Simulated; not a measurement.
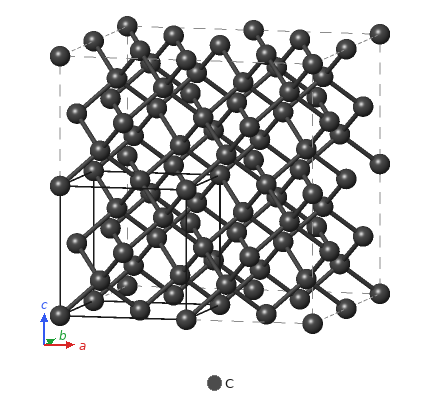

C (Fd-3m, No. 227): the end point of a relaxation with the program, DFT, revPBE, plane waves (420 eV) with PAW, scalar-relativistic; the starting structure was generated, so it need not be a known form of this composition.

```cif
data_structure
_symmetry_space_group_name_H-M 'Fd-3m:1'
_symmetry_Int_Tables_number 227
_cell_length_a 3.5844
_cell_length_b 3.5844
_cell_length_c 3.5844
_cell_angle_alpha 90.000
_cell_angle_beta 90.000
_cell_angle_gamma 90.000
_cell_volume 46.05
loop_
_atom_site_label
_atom_site_type_symbol
_atom_site_symmetry_multiplicity
_atom_site_Wyckoff_symbol
_atom_site_fract_x
_atom_site_fract_y
_atom_site_fract_z
_atom_site_occupancy
C1 C 8 a 0.00000 0.00000 0.00000 1
```

What will a Z-contrast image along [110] show? Simulated incoherent Z contrast: every atom adds Z^1.6 spread by a probe of 0.60 Å full width; channelling and multiple scattering are left out. The probe carries 15 % of its weight in a tail 2.5 times as wide.

The columns repeat on a centred rectangular net of 2.53 × 3.58 Å (plane group c2mm). All columns are alike (C). The shortest distance between visible columns is 0.90 Å in projection. Along the beam the structure repeats every 2.53 Å (by the cell; the image doesn't show it).

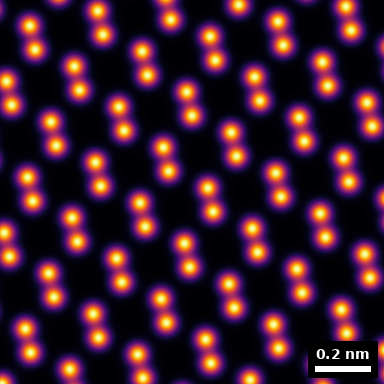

The simulated image.

The revPBE relaxation behind this (2 atoms in its input) needed 1.8 min (wall time) on 2 threads of Intel Xeon Platinum 8259CL (Skylake/Cascade Lake). The host was shared with other jobs. The program was a development build.
